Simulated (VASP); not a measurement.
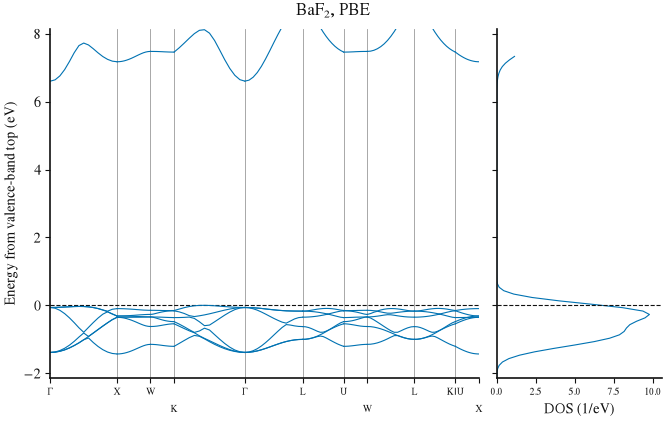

Band structure and density of states. Energies are counted from the top of the valence band. The DOS curve is built from the levels of the k mesh with Gaussians 0.55 eV wide, which also blur the band edges; ripples of that width can come from the mesh.

Q: What lattice type does the k path imply?

A: A face-centred cubic lattice: the path Γ–X–W–K–Γ–L–U–W–L–K|U–X runs through the special points of its Brillouin zone.

Calculation on fluorite-type BaF2, space group Fm-3m, 3 atoms in the primitive cell; cubic a = 6.278 Å.

Computed with VASP 6.6.1: PBE, VASP PAW PBE potentials, release 64 (Ba_sv, F), no spin polarisation, no spin-orbit coupling, 8×8×8 k mesh, 700 eV cutoff, Gaussian smearing of 0.02 eV.

Q: Is there a gap? Give its size, its kind and where the band edges lie.

A: The material is gapped. The gap along this path is 6.60 eV and indirect, from the valence-band top between K and Γ to the conduction-band bottom at Γ; the smallest direct gap is 6.67 eV, at Γ. At Γ the top valence band lies only 0.06 eV lower.

Q: What are the direct gaps at X, U and K?

A: The direct gaps are 7.27 eV at X, 7.61 eV at U and 7.61 eV at K.

Q: Where is the tallest peak of the filled states in the window?

A: Within the window shown, the tallest peak of the filled states lies 0.3 eV under the valence-band top, at about 9.8 states per eV and cell.

Spin-orbit coupling is left out, which matters for Ba. LDA, GGA and most meta-GGA functionals understate gaps.

Timing: the PBE band structure behind this (3 atoms in its input) took 3.5 min of wall time on one MPI rank of Intel Xeon Platinum 8259CL (Skylake/Cascade Lake). The command was `mpirun -np 1 vasp_std > vasp.out`. The host was shared with other jobs, which can slow a run.
